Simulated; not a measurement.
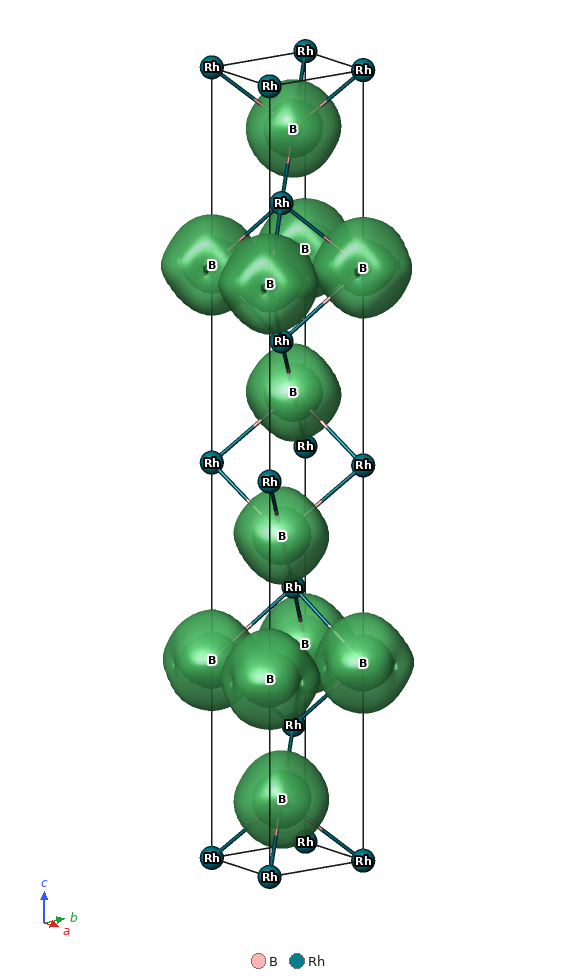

The picture shows: BRh. Isosurface of the electron localisation function at 0.55 (green), seen slightly off an axis. Core shells and regions of very low density are left out. Sticks mark near contacts.

Space group P6₃/mmc; a generated structure, not necessarily the stable one; computed without spin polarisation.

Computed with DFT PBE, scalar-relativistic, plane waves, PAW.

In a PAW calculation such maps are meaningful between the atoms, not at the nuclei.

```xyz
12
Lattice="3.0434 0.0000 0.0000 -1.5217 2.6356 0.0000 0.0000 0.0000 15.8847" Properties=species:S:1:pos:R:3 pbc="T T T"
B     0.0000    0.0000   11.9135
Rh    1.5217    0.8785   13.3026
B     0.0000    1.7571   14.5629
Rh    0.0000    0.0000    0.0000
B     1.5217    0.8785    1.3218
Rh    0.0000    1.7571    2.5821
B     0.0000    0.0000    3.9712
Rh    0.0000    1.7571    5.3603
B     1.5217    0.8785    6.6206
Rh    0.0000    0.0000    7.9423
B     0.0000    1.7571    9.2641
Rh    1.5217    0.8785   10.5244
```

**Identify the bonds, lone pairs and shells in this picture.**

At this value the surface marks out six regions wrapped around B (the valence shell of each), counted in one cell of 12 atoms. Any copies at cell faces, edges or corners count once. Profiles from the grid: B–Rh (2.16 Å): the ELF peaks at about 0.65 in the valence shell of B, 0.7 Å from its nucleus, and is about 0.30 at the midpoint. B–Rh (2.24 Å): the ELF peaks at about 0.70 in the valence shell of B, 0.7 Å from its nucleus, and is about 0.30 at the midpoint.

Timing: the PBE cell relaxation behind this (12 atoms in its input) needed 3.6 min (wall time) on one thread of Arm Neoverse V1, with a peak memory of 0.55 GiB. Launch command: `dft run input.yaml --threads 1 --pin off --max-ram 2560MiB --backend cpu --events-out ev --progress --plain --runs-dir out`. The host was shared with other jobs. The program was a development build.
